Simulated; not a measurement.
System: Ca2CdAs2.

```cif
data_structure
_symmetry_space_group_name_H-M 'P 1'
_symmetry_Int_Tables_number 1
_cell_length_a 4.2575
_cell_length_b 16.3152
_cell_length_c 7.1495
_cell_angle_alpha 90.000
_cell_angle_beta 90.000
_cell_angle_gamma 90.000
_cell_volume 496.62
loop_
_atom_site_label
_atom_site_type_symbol
_atom_site_fract_x
_atom_site_fract_y
_atom_site_fract_z
_atom_site_occupancy
Ca1 Ca 0.50000 0.79910 0.42792 1
Ca2 Ca 0.00000 0.29910 0.42792 1
Ca3 Ca 0.50000 0.20090 0.92792 1
Ca4 Ca 0.00000 0.70090 0.92792 1
Ca5 Ca 0.50000 0.96511 0.76894 1
Ca6 Ca 0.00000 0.46511 0.76894 1
Ca7 Ca 0.50000 0.03489 0.26894 1
Ca8 Ca 0.00000 0.53489 0.26894 1
Cd1 Cd 0.50000 0.59901 0.60833 1
Cd2 Cd 0.00000 0.09901 0.60833 1
Cd3 Cd 0.50000 0.40099 0.10833 1
Cd4 Cd 0.00000 0.90099 0.10833 1
As1 As 0.50000 0.56242 0.97878 1
As2 As 0.00000 0.06242 0.97878 1
As3 As 0.50000 0.43758 0.47878 1
As4 As 0.00000 0.93758 0.47878 1
As5 As 0.50000 0.82034 0.00470 1
As6 As 0.00000 0.32034 0.00470 1
As7 As 0.50000 0.17966 0.50470 1
As8 As 0.00000 0.67966 0.50470 1
```

Space group Cmc2₁; built by placing these elements on a known structure type; not relaxed (largest force 0.4 eV/Å); computed pressure about 3 GPa in this cell.

Theory: DFT, PAW plane waves, PBE.

Predict the electron localisation function between the atoms.

Ca–As (2.90 Å): the ELF is about 0.40 at the midpoint.
Cd–As (2.71 Å): the ELF is about 0.35 at the midpoint and 0.15 at its lowest between the atoms.
Cd–As (2.79 Å): the ELF is about 0.35 at the midpoint and 0.15 at its lowest between the atoms.
Ca–As (3.05 Å): the ELF peaks at about 0.75 in the valence shell of As, 1.2 Å from its nucleus, and is about 0.40 at the midpoint.

What Bader charges does the calculation give?

Electrons move from Ca towards As. Bader charges: Ca +1.36, Cd +0.17 and As −1.50 to −1.39 e.

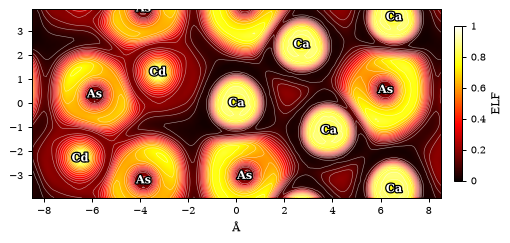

Computed electron localisation function on the (100) plane of the conventional cell. 

Time and hardware: the run behind this (10 atoms in its input) took 3.9 min (wall time) on one thread (processor not recorded). The program was a development build.
